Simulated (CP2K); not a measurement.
# AlAs: single-point calculation

The run: single-point calculation of AlAs (2 atoms in the cell). Method and program: with the settings of its input (CP2K 2026.2).

The structure was built on a prototype by a generator. The geometry comes from this level: r2SCAN. It belongs to a series of runs on one base structure; here: REL_CUTOFF = 80.

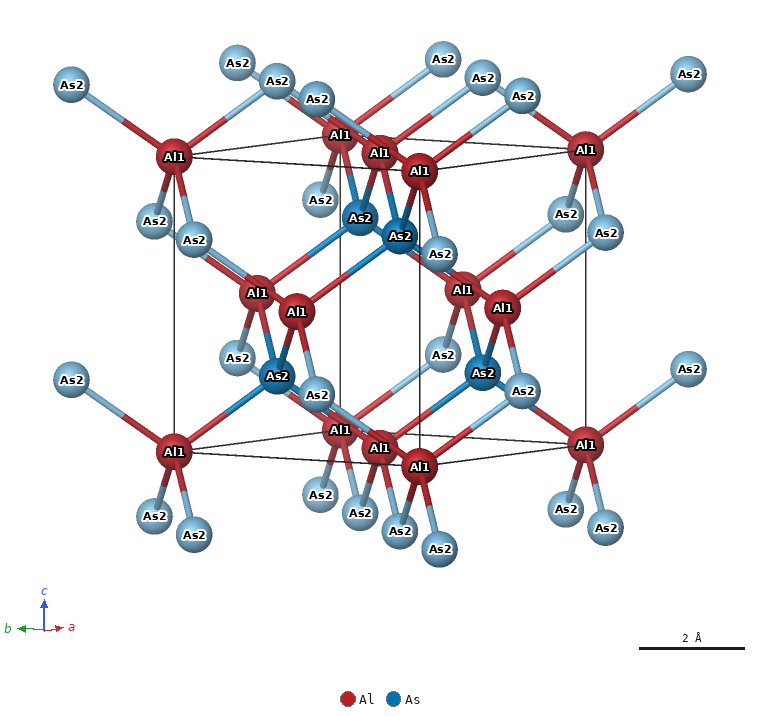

Figure 1. The structure as given in the input (ball-and-stick view of the cell 4 times as large as that of the calculation, set on its symmetry axes, seen at an oblique angle; neighbours outside the cell are drawn fainter; atoms are numbered from 1 in the order of the input). Near neighbours in the crystal (not all of them lie inside the picture): Al has 4 As at 2.46 Å; As has 4 Al at 2.46 Å.

Input:
```
&GLOBAL
 PROJECT run
 RUN_TYPE ENERGY_FORCE
 PRINT_LEVEL LOW
&END GLOBAL
&FORCE_EVAL
 METHOD QS
 STRESS_TENSOR ANALYTICAL
 &DFT
  BASIS_SET_FILE_NAME BASIS_MOLOPT
  POTENTIAL_FILE_NAME GTH_POTENTIALS
  &QS
   EXTRAPOLATION USE_GUESS
  &END QS
  &MGRID
   CUTOFF 350
   REL_CUTOFF 80
  &END MGRID
  &XC
   &XC_FUNCTIONAL PBE
   &END XC_FUNCTIONAL
  &END XC
  &KPOINTS
   SCHEME MONKHORST-PACK 5 5 5
   SYMMETRY F
   FULL_GRID F
  &END KPOINTS
  &SCF
   ADDED_MOS 8
   EPS_SCF 1e-6
   MAX_SCF 80
   &DIAGONALIZATION
   &END DIAGONALIZATION
   &MIXING
    METHOD BROYDEN_MIXING
    ALPHA 0.3
   &END MIXING
   &SMEAR
    METHOD FERMI_DIRAC
    ELECTRONIC_TEMPERATURE [K] 232
   &END SMEAR
   &PRINT
    &ITERATION_INFO
    &END ITERATION_INFO
   &END PRINT
  &END SCF
  &PRINT
   &BAND_STRUCTURE
    FILE_NAME bands.bs
    ADDED_MOS 6
    &KPOINT_SET
     UNITS B_VECTOR
     SPECIAL_POINT 0.00000000 0.00000000 0.00000000
     NPOINTS 0
    &END KPOINT_SET
    &KPOINT_SET
     UNITS B_VECTOR
     SPECIAL_POINT -0.50000000 -0.50000000 0.00000000
     NPOINTS 0
    &END KPOINT_SET
    &KPOINT_SET
     UNITS B_VECTOR
     SPECIAL_POINT -0.37500000 -0.37500000 0.25000000
     NPOINTS 0
    &END KPOINT_SET
    &KPOINT_SET
     UNITS B_VECTOR
     SPECIAL_POINT -0.37500000 0.00000000 0.37500000
     NPOINTS 0
    &END KPOINT_SET
    &KPOINT_SET
     UNITS B_VECTOR
     SPECIAL_POINT 0.00000000 0.00000000 0.50000000
     NPOINTS 0
    &END KPOINT_SET
    &KPOINT_SET
     UNITS B_VECTOR
     SPECIAL_POINT -0.50000000 -0.25000000 0.25000000
     NPOINTS 0
    &END KPOINT_SET
    &KPOINT_SET
     UNITS B_VECTOR
     SPECIAL_POINT 0.00000000 0.50000000 0.50000000
     NPOINTS 0
    &END KPOINT_SET
   &END BAND_STRUCTURE
  &END PRINT
 &END DFT
 &SUBSYS
  &CELL
   A 4.01484573 0.00000000 0.00000000
   B 2.00742286 3.47695839 0.00000000
   C 2.00742286 1.15898613 3.27810781
  &END CELL
  &COORD
   SCALED
   Al -0.00000000 0.00000000 0.00000000
   As 0.25000000 0.25000000 0.25000000
  &END COORD
  &KIND Al
   BASIS_SET DZVP-MOLOPT-SR-GTH
   POTENTIAL GTH-PBE
  &END KIND
  &KIND As
   BASIS_SET DZVP-MOLOPT-SR-GTH
   POTENTIAL GTH-PBE
  &END KIND
 &END SUBSYS
 &PRINT
  &STRESS_TENSOR
  &END STRESS_TENSOR
  &FORCES
  &END FORCES
 &END PRINT
&END FORCE_EVAL
```

Run on 2 threads of Arm Neoverse V1, 112 GiB of memory available, shared host.

Run as:
```bash
cp2k.psmp -i run.inp
```

The program's output:
```
CP2K| version string:                                       CP2K version 2026.2
 CP2K|            -lib tblite libvori libbqb
 CP2K| Input file name                                                   run.inp

 GLOBAL| Force Environment number                                              1
 GLOBAL| Cholesky decomposition library                                ScaLAPACK
 GLOBAL| Direct generalized diagonalization requested                          F
 GLOBAL| Matrix multiplication library                                 ScaLAPACK

 GENERATE|  Preliminary Number of Bonds generated:                             0
 GENERATE|  Achieved consistency in connectivity generation.

 *******************************************************************************
 *******************************************************************************
 **                                                                           **
 **     #####                         ##              ##                      **
 **    ##   ##            ##          ##              ##                      **
 **   ##     ##                       ##            ######                    **
 **   ##     ##  ##   ##  ##   #####  ##  ##   ####   ##    #####    #####    **
 **   ##     ##  ##   ##  ##  ##      ## ##   ##      ##   ##   ##  ##   ##   **
 **   ##  ## ##  ##   ##  ##  ##      ####     ###    ##   ######   ######    **
 **    ##  ###   ##   ##  ##  ##      ## ##      ##   ##   ##       ##        **
 **     #######   #####   ##   #####  ##  ##  ####    ##    #####   ##        **
 **           ##                                                    ##        **
 **                                                                           **
 **                                                ... make the atoms dance   **
 **                                                                           **
 **                      J. Chem. Phys. 152, 194103 (2020)                    **
 **                                                                           **
 *******************************************************************************

 TOTAL NUMBERS AND MAXIMUM NUMBERS

  Total number of            - Atomic kinds:                                   2
                             - Atoms:                                          2
                             - Shell sets:                                     2
                             - Shells:                                        10
                             - Primitive Cartesian functions:                  8
                             - Cartesian basis functions:                     28
                             - Spherical basis functions:                     26

  Maximum angular momentum of- Orbital basis functions:                        2
                             - Local part of the GTH pseudopotential:          0
                             - Non-local part of the GTH pseudopotential:      4

 SCF PARAMETERS         Density guess:                                    ATOMIC
                        --------------------------------------------------------
                        max_scf:                                              80
                        max_scf_history:                                       0
                        max_diis:                                              4
                        --------------------------------------------------------
                        eps_scf:                                        1.00E-06
                        eps_scf_history:                                0.00E+00
                        eps_diis:                                       1.00E-01
                        eps_eigval:                                     1.00E-05
                        --------------------------------------------------------
                        level_shift [a.u.]:                             0.000000
                        added MOs                                         8    0
                        --------------------------------------------------------
                        Mixing method:                            BROYDEN_MIXING
                                                charge density mixing in g-space
                        --------------------------------------------------------
                        Smear method:                                FERMI_DIRAC
                        Electronic temperature [K]:                        232.0
                        Electronic temperature [a.u.]:                  7.35E-04
                        Accuracy threshold:                             1.00E-10
                        --------------------------------------------------------
                        No outer SCF

 Extrapolation method: initial_guess

 Number of electrons:                                                          8
 Number of occupied orbitals:                                                  4
 Number of molecular orbitals:                                                12

 Number of orbital functions:                                                 26
 Number of independent orbital functions:                                     26

 SCF WAVEFUNCTION OPTIMIZATION

  ------------------------------------------------------------------------------
     1 NoMix/Diag. 0.30E+00    0.4     1.17120336        -8.5015743576 -8.50E+00
     2 Broy./Diag. 0.30E+00    0.5     0.04784918        -8.3172231136  1.84E-01
     3 Broy./Diag. 0.30E+00    0.5     0.06075131        -8.3850129329 -6.78E-02
     4 Broy./Diag. 0.30E+00    0.5     0.01417479        -8.4234302348 -3.84E-02
     5 Broy./Diag. 0.30E+00    0.5     0.00158178        -8.4190898668  4.34E-03
     6 Broy./Diag. 0.30E+00    0.5     0.00031414        -8.4174876265  1.60E-03
     7 Broy./Diag. 0.30E+00    0.5     0.00003923        -8.4173024956  1.85E-04
     8 Broy./Diag. 0.30E+00    0.5     0.00005958        -8.4176641395 -3.62E-04
     9 Broy./Diag. 0.30E+00    0.5     0.00000119        -8.4176965736 -3.24E-05
    10 Broy./Diag. 0.30E+00    0.5     0.00000097        -8.4176977443 -1.17E-06

  *** SCF run converged in    10 steps ***

  Electronic density on regular grids:         -8.0000000000       -0.0000000000
  Core density on regular grids:                7.9999999980       -0.0000000020
  Total charge density on r-space grids:       -0.0000000020
  Total charge density g-space grids:          -0.0000000020

  Overlap energy of the core charge distribution:               0.00000000018301
  Self energy of the core charge distribution:                -19.20414543999093
  Core Hamiltonian energy:                                      4.26424700336989
  Hartree energy:                                               8.92725208585991
  Exchange-correlation energy:                                 -2.40505139371001
  Electronic entropic energy:                                  -0.00000000000000
  Fermi energy:                                                 0.15924135737565

  Total energy:                                                -8.41769774428813
  Total energy (extrapolated to T->0):                         -8.41769774428813

 KPOINTS| Band Structure Calculation
 KPOINTS| Number of k-point sets                                               7
 KPOINTS| Number of added MOs/bands                                            6
 KPOINTS| Number of k-points in set    1                                       1
 KPOINTS| In units of b-vector [2pi/Bohr]
 KPOINTS| Special point     1 not specifi     0.000000     0.000000     0.000000
 KPOINTS| Time for k-point line                                            0.002
 KPOINTS| Number of k-points in set    2                                       1
 KPOINTS| In units of b-vector [2pi/Bohr]
 KPOINTS| Special point     1 not specifi    -0.500000    -0.500000     0.000000
 KPOINTS| Time for k-point line                                            0.002
 KPOINTS| Number of k-points in set    3                                       1
 KPOINTS| In units of b-vector [2pi/Bohr]
 KPOINTS| Special point     1 not specifi    -0.375000    -0.375000     0.250000
 KPOINTS| Time for k-point line                                            0.002
 KPOINTS| Number of k-points in set    4                                       1
 KPOINTS| In units of b-vector [2pi/Bohr]
 KPOINTS| Special point     1 not specifi    -0.375000     0.000000     0.375000
 KPOINTS| Time for k-point line                                            0.002
 KPOINTS| Number of k-points in set    5                                       1
 KPOINTS| In units of b-vector [2pi/Bohr]
 KPOINTS| Special point     1 not specifi     0.000000     0.000000     0.500000
 KPOINTS| Time for k-point line                                            0.002
 KPOINTS| Number of k-points in set    6                                       1
 KPOINTS| In units of b-vector [2pi/Bohr]
 KPOINTS| Special point     1 not specifi    -0.500000    -0.250000     0.250000
 KPOINTS| Time for k-point line                                            0.002
 KPOINTS| Number of k-points in set    7                                       1
 KPOINTS| In units of b-vector [2pi/Bohr]
 KPOINTS| Special point     1 not specifi     0.000000     0.500000     0.500000
 KPOINTS| Time for k-point line                                            0.002

 ENERGY| Total FORCE_EVAL ( QS ) energy [hartree]             -8.417696185732870

 FORCES| Atomic forces [hartree/bohr]
 FORCES|   Atom     x               y               z               |f|
 FORCES|      1 -2.77774493E-10  4.11876537E-09 -4.85851065E-10   4.15661378E-09
 FORCES|      2  2.91086673E-10 -4.11091020E-09  4.90857912E-10   4.15033199E-09
 FORCES| Sum     1.33121800E-11  7.85516980E-12  5.00684618E-12
 FORCES| Total atomic force                                       1.62476564E-11

 STRESS| Analytical stress tensor [bar]
 STRESS|                        x                   y                   z
 STRESS|      x        2.57028472243E+04   1.21042557463E-03   8.55903322200E-04
 STRESS|      y        1.21042557463E-03   2.57028529289E+04   1.59961963758E-02
 STRESS|      z        8.55903322200E-04   1.59961963758E-02   2.57028101840E+04
 STRESS| 1/3 Trace                                             2.57028367791E+04
 STRESS| Determinant                                           1.69802146131E+13

 STRESS| Eigenvectors and eigenvalues of the analytical stress tensor [bar]
 STRESS|                        1                   2                   3
 STRESS| Eigenvalues   2.57028048564E+04   2.57028470490E+04   2.57028584318E+04
 STRESS|      x          -0.010155701922      0.992023498414      0.125643305880
 STRESS|      y          -0.315484575607     -0.122410998711      0.941002141309
 STRESS|      z           0.948876358791     -0.030081987778      0.314211282004
```

Results in brief:

```tsv
quantity	value
outcome	converged
space group (tolerance 0.01 Å)	F-43m (216)
electrons treated	8
free energy	−229.0572 eV
band gap	1.62 eV
pressure	2.57 GPa
largest force (length of the vector)	under 0.001 eV/Å
wall time	6.4 s (CPU time 11 s)
peak memory	0.2 GiB
```

Remarks:

Settings noted for this run: REL_CUTOFF = 80.
